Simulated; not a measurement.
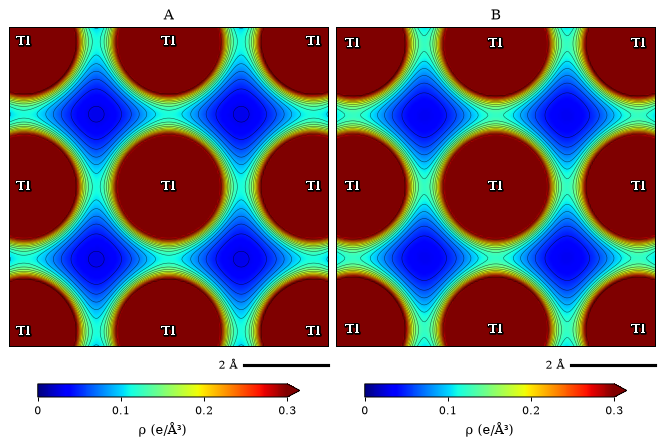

Tl. The valence pseudo-density of two cells that differ in size, on the (010) plane of each (indices in the axes of the calculation cell), at one length scale and on one colour scale; one has 38.7 and the other 40.2 Å³ an atom.

All numbers below come from DFT, BLYP, plane waves (420 eV) with PAW, scalar-relativistic.

In a PAW calculation such maps are meaningful between the atoms, not at the nuclei.

The larger cell:

```
Tl
1.0
     3.42555    0.00000    0.00000
     0.00000    3.42555    0.00000
     0.00000    0.00000    3.42555
Tl
1
Cartesian
  0.0000 0.0000 0.0000
```

The smaller cell: a = 3.381 Å, b = 3.381 Å, c = 3.381 Å, α = 90.00°, β = 90.00°, γ = 90.00°.

Q: Which panel shows the smaller cell, and what does the compression change?

A: Panel B is the smaller cell, by 4 % in volume. From the larger cell to the smaller, the shortest Tl–Tl contact goes from 3.43 to 3.38 Å, and the density at its midpoint from 0.11 to 0.12 e/Å³; the pressure goes from −0.5 to 0.0 GPa.

Two timed runs behind this (BLYP equation of state) took 1.1 s of wall time each, on 2 threads (processor not recorded). The program was a development build.
